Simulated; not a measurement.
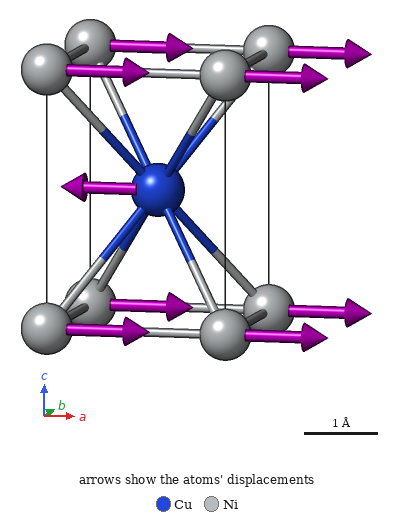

One vibrational mode of solid CuNi (a generated structure) at the zone centre. The purple arrows are the displacements of the atoms (eigenvector over the root of the mass), of arbitrary overall length and sign. A ball-and-stick model of the cell of the calculation, seen slightly off an axis.

The calculation used DFT PBE, scalar-relativistic, plane waves, PAW. Set-up: plane-wave cutoff 420 eV; k-point mesh 22 × 22 × 16; occupations fermi dirac; smearing width 0.15 eV; no spin polarisation.

The frequencies depend somewhat on the k-mesh and the smearing.

> What mode is this, and where does it lie in the spectrum?

This is the E_u mode (doubly degenerate; one member of the set is drawn) at 189 cm⁻¹, the lowest optical level, infrared-active by symmetry. The Ni sublattice moves against the Cu sublattice, along a; the kinetic energy is shared as Ni 52 %, Cu 48 %. In this calculation the crystal has no gap, so free carriers would screen its infrared response.

Time and hardware: the PBE phonon run behind this needed 6.6 min (wall time) on one thread of Intel Xeon at 2.7 GHz, with a peak memory of 1.8 GiB. Command: `dft run input.yaml --threads 1 --pin off --max-ram 2560MiB --backend cpu --events-out ev --progress --plain --runs-dir out`. The host was shared, and the program was a development build.
